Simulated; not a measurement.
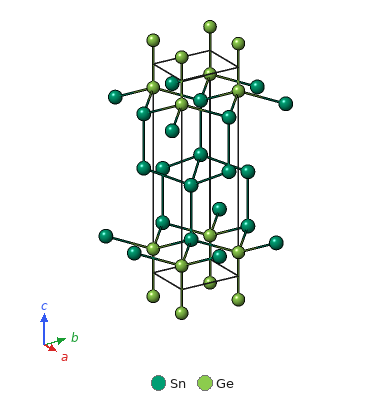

Crystal structure, ball-and-stick style, seen slightly off an axis. Lines trace the edges of the conventional unit cell. Periodic images bonded to atoms of the box are shown as well. Cell: a = 4.50 Å, b = 4.50 Å, c = 11.06 Å, α = 90.00°, β = 90.00°, γ = 120.00°.

The structure was taken from a structure type filled with these elements by a generator (whether the compound takes this form wasn't checked). Earlier steps of the study may have refined or changed the cell and positions. The program was used for an electronic-structure calculation on it.

**Caption:**

The material is Sn2Ge. The lattice is primitive hexagonal and the space group P-3m1 (No. 164). One cell contains 4 Sn, 2 Ge, 6 atoms in all. The neighbours of Ge are three Sn and one Ge in a distorted tetrahedral arrangement (about 2.7 Å to Sn, 2.5 Å to Ge). Sn takes two kinds of site: 2d with four Sn in a tetrahedral arrangement at about 2.8 to 2.9 Å; 2d with three Ge and one Sn in a tetrahedral arrangement (about 2.7 Å to Ge, 2.9 Å to Sn). The bonds build a three-dimensional framework.

The calculation used an electronic-structure code, DFT PBE, scalar-relativistic, plane waves, PAW, with wavefunction cutoff 420 eV, Brillouin-zone sampling on a 12×12×4 mesh, Gaussian smearing of 0.1 eV, no spin polarisation.

**Is the electronic structure metallic or gapped?**

No gap: in this calculation bands cross the Fermi level.

**Give the Bader charge of each element.**

Sn -0.02 to +0.24 e; Ge -0.22 e.

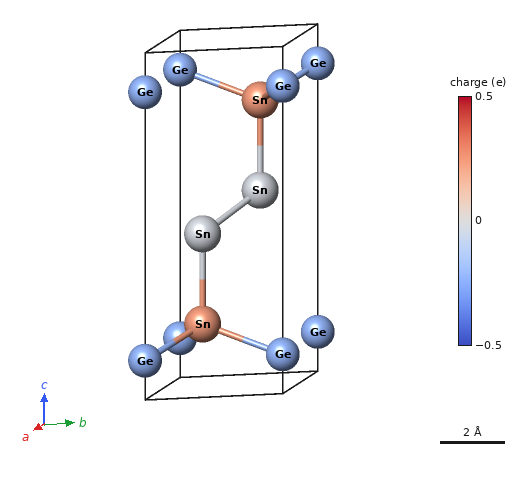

The atoms coloured by those charges. The run's cell of 6 atoms is drawn.

**Are forces and stress small enough to call this relaxed?**

Yes. All forces vanish to within 0.01 eV/Å. The pressure is 0.0 GPa, close to zero.

The PBE single point behind this (6 atoms in its input) took 91 s (wall time) on one thread of AMD EPYC 9R45 (Zen 5), with a peak memory of 1.1 GiB. Launch command: `dft run input.yaml --threads 1 --pin off --max-ram 2560MiB --backend cpu --events-out ev --progress --plain --runs-dir out`. The host was shared, so the time is rough. The program was a development build.
